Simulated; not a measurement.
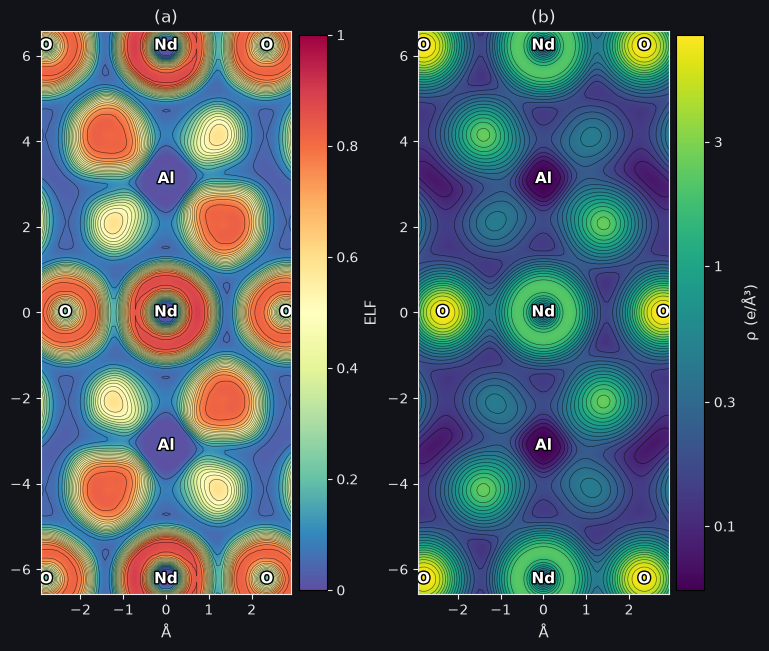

The picture shows: NdAlO3. (a) ELF; (b) valence electron density on the (100) plane of the conventional cell.

Space group R-3c; a generated structure, not necessarily the stable one; changed on purpose from its base cell (volume × 0.88, shape and atoms relaxed); computed pressure about 31 GPa in this cell; computed without spin polarisation; no Hubbard U on the f states and no spin–orbit coupling.

Computed with DFT PBE, scalar-relativistic, plane waves, PAW; 4f electrons in the core of a trivalent norm-conserving potential.

```cif
data_structure
_symmetry_space_group_name_H-M 'P 1'
_symmetry_Int_Tables_number 1
_cell_length_a 5.1568
_cell_length_b 5.1568
_cell_length_c 12.4659
_cell_angle_alpha 90.000
_cell_angle_beta 90.000
_cell_angle_gamma 120.000
_cell_volume 287.09
loop_
_atom_site_label
_atom_site_type_symbol
_atom_site_fract_x
_atom_site_fract_y
_atom_site_fract_z
_atom_site_occupancy
Nd1 Nd 0.00000 0.00000 0.25000 1
Nd2 Nd 0.66667 0.33333 0.58333 1
Nd3 Nd 0.33333 0.66667 0.91667 1
Nd4 Nd 0.66667 0.33333 0.08333 1
Nd5 Nd 0.33333 0.66667 0.41667 1
Nd6 Nd 0.00000 0.00000 0.75000 1
Al1 Al 0.00000 0.00000 0.00000 1
Al2 Al 0.66667 0.33333 0.33333 1
Al3 Al 0.33333 0.66667 0.66667 1
Al4 Al 0.33333 0.66667 0.16667 1
Al5 Al 0.00000 0.00000 0.50000 1
Al6 Al 0.66667 0.33333 0.83333 1
O1 O 0.66667 0.79005 0.08333 1
O2 O 0.33333 0.12338 0.41667 1
O3 O 0.00000 0.45671 0.75000 1
O4 O 0.45671 0.45671 0.25000 1
O5 O 0.12338 0.79005 0.58333 1
O6 O 0.79005 0.12338 0.91667 1
O7 O 0.54329 0.00000 0.25000 1
O8 O 0.20995 0.33333 0.58333 1
O9 O 0.87662 0.66667 0.91667 1
O10 O 0.12338 0.33333 0.08333 1
O11 O 0.79005 0.66667 0.41667 1
O12 O 0.45671 0.00000 0.75000 1
O13 O 0.20995 0.87662 0.08333 1
O14 O 0.87662 0.20995 0.41667 1
O15 O 0.54329 0.54329 0.75000 1
O16 O 0.00000 0.54329 0.25000 1
O17 O 0.66667 0.87662 0.58333 1
O18 O 0.33333 0.20995 0.91667 1
```

What do the fields say about this system?

Answer. Atoms in the plane: Nd, Al and O. Atoms just off the plane (O, 0.6 Å away) can leave unmarked features too. Nd–O (2.36 Å): the density is about 0.45 e/Å³ at the midpoint; the ELF is about 0.20 at the midpoint; no shared electron pair shows on this line. Between the atoms the lowest density in this plane is 0.08 e/Å³. The features right at Nd lie inside the core regions, where the map follows smoothed inner orbitals and isn't to be read closely.

Does the calculation give a band gap?

Answer. It is gapped, with a Kohn–Sham gap of 4.3 eV on the k-point mesh (the band edges may lie off the mesh, which would make the gap smaller).

The PBE fixed-volume relaxation behind this (10 atoms in its input) took 80 s of wall time on one thread of Arm Neoverse V1, with a peak memory of 0.5 GiB. Command: `dft run input.yaml --threads 1 --pin off --max-ram 2816MiB --backend cpu --events-out ev --progress --plain --runs-dir out`. The host was shared, and the program was a development build.
